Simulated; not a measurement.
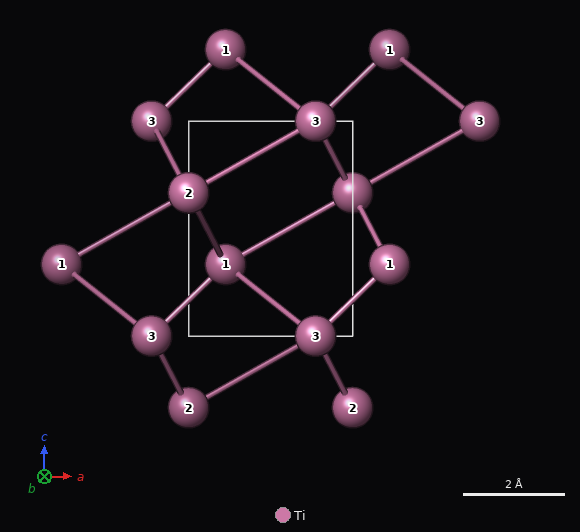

Solid Ti (built on the trigonal selenium_152 type) (coarse preliminary run), before the relaxation. Style: ball-and-stick. Shown: the cell of the calculation, along the b axis.

Case: trigonal selenium type (P3_121, No. 152).

All numbers below come from an electronic-structure code, DFT r2SCAN, scalar-relativistic, plane waves, PAW.

Input
```yaml
crystal:
  lattice:
    - [3.7564926717, 0.0, 0.0]
    - [-1.8782463359, 3.2532180829, 0.0]
    - [0.0, 0.0, 4.2618666842]
  atoms:
    - { symbol: Ti, position: [0.2254, 0.0, 0.3333333333] }
    - { symbol: Ti, position: [0.0, 0.2254, 0.6666666667] }
    - { symbol: Ti, position: [0.7746, 0.7746, 0.0] }
basis:
  ecutwfc: 500
kpoints:
  mp_grid: { grid: [6, 6, 4] }
hamiltonian:
  xc: r2scan
scf:
  occupations: { method: gaussian, width: 0.1 }
  lower_state_search: "off"
output:
  forces: true
  stress: true
  eigenvalues: true
relax:
  adjacent_minimum: "off"
  f_tol: 0.04
  max_steps: 70
  cell: { stress_tol: 0.4 }
```

What does the optimiser find from here?

Answer. The largest moves relative to the cell, 0.55 Å, are those of Ti1, Ti2 and Ti3. Ti2 goes along +b. The volume changes by −1.0 %, with a = b 3.756 → 4.644 Å (+23.6 %), c 4.262 → 2.760 Å (−35.2 %). Near-neighbour distances that change, for instance: Ti1–Ti1 4.262 → 2.760 Å, Ti1–Ti2 2.042 → 2.922 Å, Ti1–Ti2 (another image) 2.956 → 2.793 Å, Ti1–Ti2 (another image) 3.197 → 3.328 Å. Among the angles between lasting bonds that change: Ti2–Ti1–Ti3 103.1° → 69.4°, Ti2–Ti1–Ti2 78.9° → 112.5°, Ti2–Ti1–Ti3 99.0° → 68.4°. The space group stays P3_121 (No. 152). Over 18 accepted moves (21 points after the start) the energy falls by 1401 meV per atom. The largest force component goes from 2.1 to 0.002 eV/Å. Pressure: 3.33 GPa at the start and 0.06 GPa at the end. The line search rejected the trial step at point 13 of the run, counted from 0. The SCF was repeated twice at an unchanged geometry on a basis and grid sized afresh for the cell, which shifted the energy by 6.2 meV per atom at most.

History of the run:

```csv
step,"E − E(0), meV/atom","largest force component, eV/Å","pressure, GPa","volume, Å³/atom",note
0,0.00,2.0980,3.33,17.361,
1,-148.72,1.9369,8.12,16.286,
2,-592.17,1.5613,11.06,16.016,
3,-869.39,0.2494,7.01,16.319,
4,-1044.29,0.1187,3.48,16.684,
5,-1177.22,0.1061,4.41,16.518,
6,-1293.62,0.0722,5.90,16.298,
7,-1382.59,0.0186,2.90,16.759,
8,-1394.35,0.0005,-1.02,17.254,
9,-1394.93,0.0013,0.17,17.084,
10,-1394.94,0.0007,0.00,17.109,
11,-1394.94,0.0007,0.00,17.109,
12,-1394.94,0.0011,0.00,17.110,
13,-1293.66,0.9925,2.16,17.201,rejected
14,-1394.94,0.0013,0.00,17.110,
15,-1394.95,0.0048,-0.02,17.112,
16,-1394.98,0.0110,-0.04,17.114,
17,-1395.18,0.0184,-0.10,17.121,
18,-1394.98,0.0253,-0.15,17.128,
19,-1401.19,0.0248,0.47,17.128,"same geometry, new basis"
20,-1401.35,0.0020,0.06,17.185,
21,-1401.38,0.0020,0.06,17.185,"same geometry, new basis"
```

The structure at the end:

```
CELL_PARAMETERS angstrom
4.64427 0.00000 0.00000
-2.32214 4.02206 0.00000
0.00000 0.00000 2.75989
ATOMIC_POSITIONS crystal
Ti 0.34475 0.00000 0.33333
Ti 0.00000 0.34475 0.66667
Ti 0.65525 0.65525 0.00000
```

After the run, drawn alike:

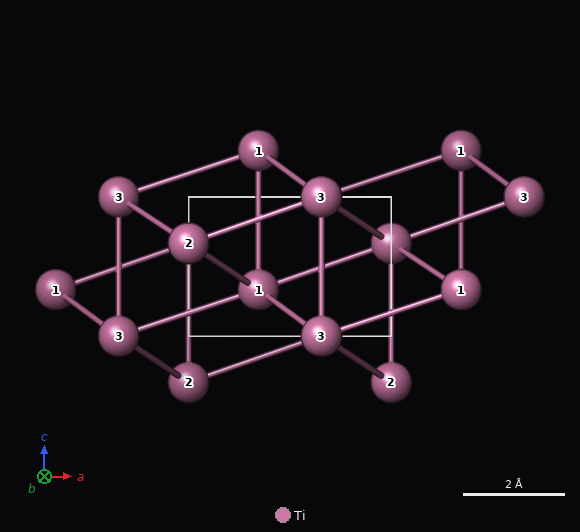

The r2SCAN cell relaxation behind this (3 atoms in its input) took 3.4 min (wall time) on one thread (processor not recorded). The program was a development build.
